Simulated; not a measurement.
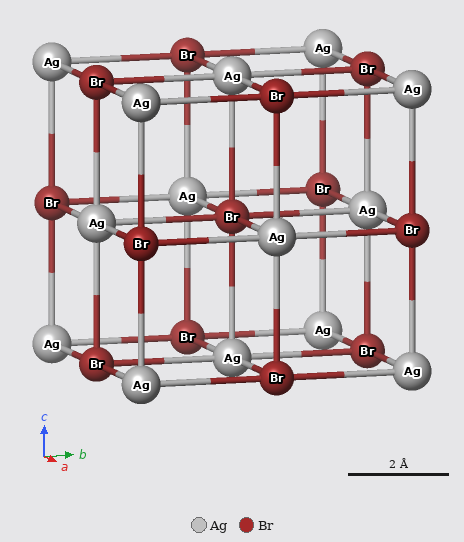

Fig. 1: The structure as given in the input (ball-and-stick view of the cell 4 times as large as that of the calculation, set on its symmetry axes, seen slightly off an axis).

# Run report: AgBr, band-structure calculation

AgBr (Fm-3m, 2 atoms in the cell), computed with DFT, PBE, PAW with the program's default frozen-core files, scalar-relativistic, no spin polarisation.

It belongs to a series of runs on one base structure; here: volume scaled by 1, PAW files.

### Input file
```yaml
crystal:
  lattice:
    - [0.0, 2.87015, 2.87015]
    - [2.87015, 0.0, 2.87015]
    - [2.87015, 2.87015, 0.0]
  atoms:
    - { symbol: Ag, position: [0.0, 0.0, 0.0] }
    - { symbol: Br, position: [0.5, 0.5, 0.5] }
kpoints:
  mp_grid: { grid: [9, 9, 9] }
  band_path:
    path:
      - [0.0, 0.0, 0.0]
      - [0.5, 0.0, 0.5]
      - [0.625, 0.25, 0.625]
      - [0.375, 0.375, 0.75]
      - [0.0, 0.0, 0.0]
      - [0.5, 0.5, 0.5]
      - [0.5, 0.25, 0.75]
      - [0.5, 0.0, 0.5]
    npoints: 6
scf:
  occupations: { method: fermi_dirac, width: 0.03 }
hamiltonian:
  xc: pbe
  pseudopotentials: { kind: paw }
output:
  forces: true
  stress: true
  eigenvalues: true
  efg: { contact_densities: true }
  populations: true
  write_density: true
  write_potential: true
  elf: true
  volumetric_format: npy
```

Run on 1 thread of Intel Xeon (Sapphire Rapids), 16 GiB of memory available, shared host.

Run as:
```bash
dft run input.yaml --threads 1 --pin off --max-ram 2048MiB --backend cpu --events-out ev --progress --plain --runs-dir out
```

### Log
```
Ag: output.efg is read without spin–orbit coupling, which moves field gradients at and beside such atoms by some per cent and up to a factor of two; PAW files take it under magnetization.noncollinear and magnetization.spin_orbit
Engine: dft, x86_64-unknown-linux-gnu
Pseudopotentials: kind: paw
Pseudopotential: Ag, paw, valence charge 19, recommended cutoff 420 eV (normal), Ag.paw
Pseudopotential: Br, paw, valence charge 7, recommended cutoff 420 eV (normal), Br.paw
Functional definition: PBE
  parameter kappa = 0.804
  parameter beta = 0.06672455060314922
  exchange = pbe_x(kappa = kappa, mu = beta*pi^2/3)
  correlation = pbe_c(beta = beta)
Crystal: 2 atoms, lattice volume = 47.287 Å³
Basis set: ecut = 420 eV, 941 PW (Γ), exchange–correlation on 60×60×60 points (8 copies of the dense FFT grid, shifted against one another)
Bands: 17, of which v1, the nominal top of the filled ones, is band 13 counted from 1 (12 counted from 0)
Symmetry: 48 space group operations
Space group: Fm-3m (ITA 225), of the structure as read, at distance tolerance 3.6e-5 Å
k-points: 35 of 729
Non-local potential: Ag, projectors of the file, l = 0: 3, l = 1: 2, l = 2: 2, l = 3: 1
Non-local potential: Br, projectors of the file, l = 0: 2, l = 1: 2, l = 2: 2
PAW form: soft (Blöchl's): semilocal exchange-correlation on the pseudo side does not see the compensation charge
PAW one-centre angular grid: Ag, 590 points (default); XC on 64 Gauss nodes
PAW one-centre angular grid: Br, 110 points (default); XC on 64 Gauss nodes
Initial density: superposition of atomic densities (neutral atoms: chi_scale 0, normalization atom), corrected by the library's trained network
Initial wavefunctions: pseudopotential atomic-orbital guess
Functional: x = pbe(κ = 0.804, μ = 0.2195149727645171), c = pbe(β = 0.06672455060314922)
SCF iter   1: F=—  HF=-10374.347249 eV  |F-HF|=—  |Δ(HF+E_count)|=         —  Δρ=3.83e-4  dr2=4.23e-5  ethr=1.77e-3  ⟨swp⟩=5.1  Hψ=2935  notcnv=0
preconditioner: auto → none  [insulator: Δε(μ)=0.714 eV  Ē_g=10.605 eV  σ=0.030 eV  W_gap=1.00  n_scr=14 (ndim 8)  ℏωp=22.9 eV  f_vac=0.022  D(μ)=0.00/eV (n_scr^D=0)  ε∞_Penn≈5.7]
SCF iter   2: F=—  HF=-10374.348922 eV  |F-HF|=—  |Δ(HF+E_count)|=   1.67e-3  Δρ=2.37e-4  dr2=1.33e-5  ethr=1.63e-7  ⟨swp⟩=4.2  Hψ=1874  notcnv=0
SCF iter   3: F=—  HF=-10374.348948 eV  |F-HF|=—  |Δ(HF+E_count)|=   2.54e-5  Δρ=1.40e-4  dr2=7.32e-6  ethr=5.12e-8  ⟨swp⟩=2.0  Hψ=1050  notcnv=0
SCF iter   4: F=—  HF=-10374.348948 eV  |F-HF|=—  |Δ(HF+E_count)|=   7.64e-7  Δρ=3.80e-5  dr2=2.45e-7  ethr=2.82e-8  ⟨swp⟩=2.2  Hψ=863  notcnv=0
iter 5 did not close the SCF: its close was put off for the readings that it lacked (scf_convergence_deferred on its scf_iter line)
SCF iter   5: F=-10374.348950 eV  HF=-10374.348950 eV  |F-HF|=1.82e-8  |Δ(HF+E_count)|=   1.29e-6  Δρ=1.29e-5  dr2=6.97e-8  ethr=9.41e-10  ⟨swp⟩=2.0  Hψ=1018  notcnv=0
SCF iter   6: F=-10374.348950 eV  HF=-10374.348950 eV  |F-HF|=9.17e-10  |Δ(HF+E_count)|=   8.77e-9  Δρ=2.68e-6  dr2=2.78e-9  ethr=2.68e-10  ⟨swp⟩=6.2  Hψ=3702  notcnv=0
SCF 1 converged in 6 iterations: F = -10374.348950 eV  dr2 = 2.78e-9
  greatest PAW one-centre occupation: 1.000 electrons in one spin orbital (limit 2), on the Ag atom at site 0 (counted from 0), in its partial waves of l = 0
```

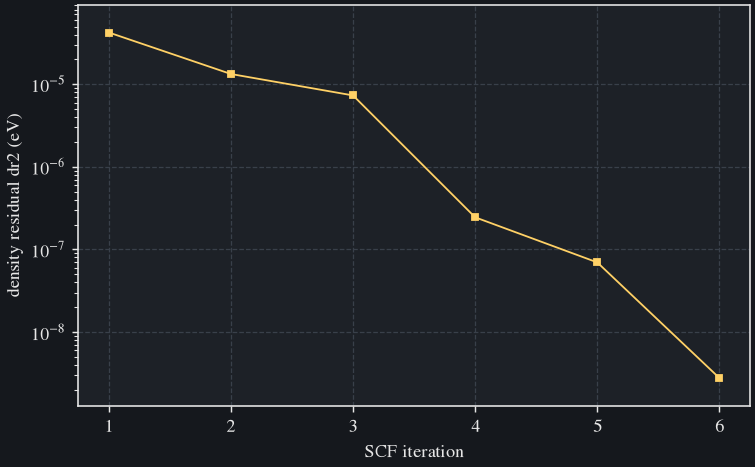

Fig. 2: Convergence of the self-consistent field: density residual dr2 against the SCF iteration. The residual falls at every step.

```
NSCF: frozen V_eff on 43 k-points
SCF converged after 6 iterations
Free energy (F): -10374.348950 eV
Harris-Foulkes:  -10374.348950 eV  (|F-HF|=9.17e-10)
Internal energy: -10374.348950 eV  (E = F + TS)
E sigma→0 (E₀):  -10374.348950 eV
Entropy (-TS):   -0.000000 eV (-0.000 meV/atom)
Fermi energy:    8.575744 eV
--- Per-component energies (eV) ---
  E_band       = -361.616802
  E_kinetic    = 661.707189
  E_local      = -3325.083217  (includes V_loc(G=0)·N_el)
  E_nonlocal   = 153.891785
  E_hartree    = 1456.074617
  E_xc         = -447.554717
  E_vxc        = -336.076592  (∫ρ·V_xc dr)
  E_paw        = -6152.066412  (= ΣΔE_a)
  E_vpaw       = -428.209003  (= ΣTr[D̂ρ^β])
  E_aug_tail   = 0.000319  (compensation charges beyond the density's cutoff)
  E_ewald      = -2721.318514
  E_smearing   = -0.000000  (= −TS)
  E_closure    = -0.000000  (closes the sum)
  Σ components = -10374.348950   (vs F -10374.348950, Δ=0.00e0)
--- Forces (eV/Å), atoms counted from 1 ---
  atom   1  Ag    -0.00000000     0.00000000     0.00000000
  atom   2  Br     0.00000000    -0.00000000     0.00000000
  max |Σ_I F_I| component: 5.26e-30 eV/Å
--- Stress (GPa, compression-positive) ---
        2.322136       0.000000       0.000000
        0.000000       2.322136       0.000000
       -0.000000       0.000000       2.322136
  P = ⅓ Tr σ = 2.3221 GPa (23.221 kbar)
--- PAW observables at the nuclei: V_zz in 10²¹ V/m², potentials from the cell's mean, atoms counted from 1 ---
  atom   1  Ag V_zz =    -0.000000   η = 0.0000   by run symmetry: forbidden
            electrostatic potential = -7476.268797 V   contact ρ = 948352.786109 e/Å³
  atom   2  Br V_zz =    +0.000000   η = 0.0000   by run symmetry: forbidden
            electrostatic potential = -4910.007676 V   contact ρ = 293247.405322 e/Å³
--- Band table (eV; the first three rows and the last of 35) ---
  k-point 0: bands = ["-81.8887", "-45.4194", "-45.4194", "-45.4194", "-6.8761", "5.4097", "5.4097", "5.4100", "5.4100", "5.4100", "6.2728", "6.2728", "6.2728", "8.8801", "18.1310", "18.1310", "18.1310"]
  k-point 1: bands = ["-81.8887", "-45.4196", "-45.4195", "-45.4195", "-6.8275", "5.0716", "5.0716", "5.1419", "5.4443", "5.4443", "5.9583", "6.6659", "6.6659", "9.5809", "16.9706", "17.8675", "17.8675"]
  k-point 2: bands = ["-81.8887", "-45.4201", "-45.4195", "-45.4195", "-6.7001", "4.2795", "4.5975", "4.5975", "5.5329", "5.5329", "5.8800", "7.2885", "7.2885", "10.8050", "15.6275", "16.7425", "16.7425"]
  k-point 34: bands = ["-81.8887", "-45.4207", "-45.4205", "-45.4201", "-6.3712", "3.8971", "4.1887", "4.3441", "5.7535", "5.7675", "5.9774", "6.0519", "6.8125", "11.9563", "15.0606", "15.7095", "16.4165"]
--- Löwdin populations: 2 sites ---
  site symbol       q [e]
     0     Ag     18.4936
     1     Br      7.4168
  spilling = 0.003445 (of n_electrons = 26.000000)
```

### File populations.tsv
```
# site	symbol	l	j	q
# orbitals = lowdin
# n_electrons = 26.000000
# spilling = 0.003445
0	Ag	0_4S	-	1.998078
0	Ag	0_5S	-	0.540398
0	Ag	1_4P	-	5.999478
0	Ag	2_4D	-	9.955625
1	Br	0_4S	-	1.920103
1	Br	1_4P	-	5.496740
```

### File rho_z.tsv
```
# z_ang	rho[e/angstrom^3]
# format = dft-planar-average/11
# lattice	0.000000000	2.870150000	2.870150000
# lattice	2.870150000	0.000000000	2.870150000
# lattice	2.870150000	2.870150000	0.000000000
# sites	2
# site	47	0.000000000	0.000000000	0.000000000
# site	35	2.870150000	2.870150000	2.870150000
0.000000	1.349210e0
0.135300	1.295670e0
0.270600	1.148746e0
0.405901	9.438152e-1
0.541201	7.251375e-1
0.676501	5.325908e-1
0.811801	3.919816e-1
0.947101	3.110634e-1
1.082401	2.805656e-1
1.217702	2.805828e-1
1.353002	2.915593e-1
1.488302	3.016935e-1
1.623602	3.065146e-1
1.758902	3.064431e-1
1.894202	3.046261e-1
2.029503	3.037536e-1
2.164803	3.046261e-1
2.300103	3.064431e-1
2.435403	3.065146e-1
2.570703	3.016935e-1
2.706003	2.915593e-1
2.841304	2.805828e-1
2.976604	2.805656e-1
3.111904	3.110634e-1
3.247204	3.919816e-1
3.382504	5.325908e-1
3.517804	7.251375e-1
3.653105	9.438152e-1
3.788405	1.148746e0
3.923705	1.295670e0
```

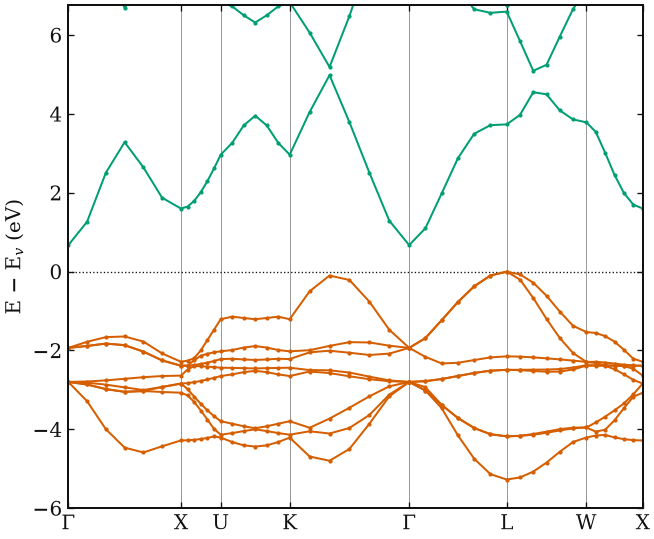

Fig. 3: Band structure along Γ–X–U–K–Γ–L–W–X, with energies from the valence-band top. There is a gap of 0.67 eV on this path, indirect, from L to Γ.

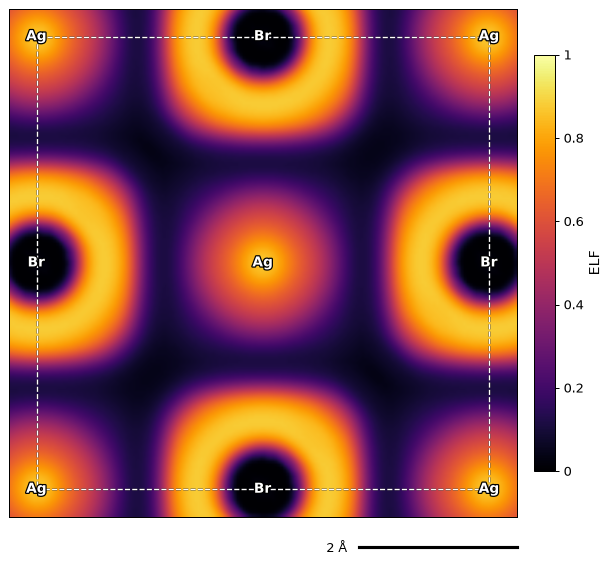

Fig. 4: Electron localisation function on the (001) plane of the conventional cell. The section cuts through Ag and Br sites. Ag–Br (2.87 Å): the ELF peaks at about 0.90 in the valence shell of Br, 0.9 Å from its nucleus, and drops to about 0.10 between the two atoms, which marks ionic bonding with no shared pair. The strong features right at Ag lie inside the PAW spheres (semicore, d or f shells) and say nothing about bonding. The plotted fields are those of the smooth pseudo-waves, so they aren't physical inside the PAW spheres.

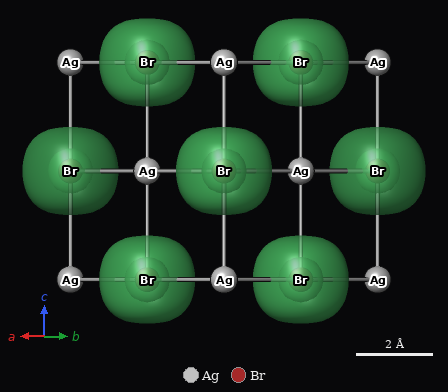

Fig. 5: Isosurface of the electron localisation function at 0.65 (green), seen along [110]. Only the valence region is drawn (cores and ρ < 0.01 e/Å³ removed). Sticks mark near contacts. The outline is the cell set on symmetry axes.

### Key numbers

| quantity | value |
| --- | --- |
| outcome | converged |
| space group (tolerance 0.01 Å) | Fm-3m (225) |
| electrons treated | 26 |
| free energy | −10374.3489 eV |
| Fermi energy | 8.576 eV |
| pressure | 2.32 GPa |
| field gradient V_zz (10²¹ V/m²) | zero at all sites |
| electronic character | gap of 0.67 eV |
| largest force (length of the vector) | under 0.001 eV/Å |
| wall time | 3.1 s |
| peak memory | 0.43 GiB |

### Notes

The program warns: the field gradients leave out spin–orbit coupling.
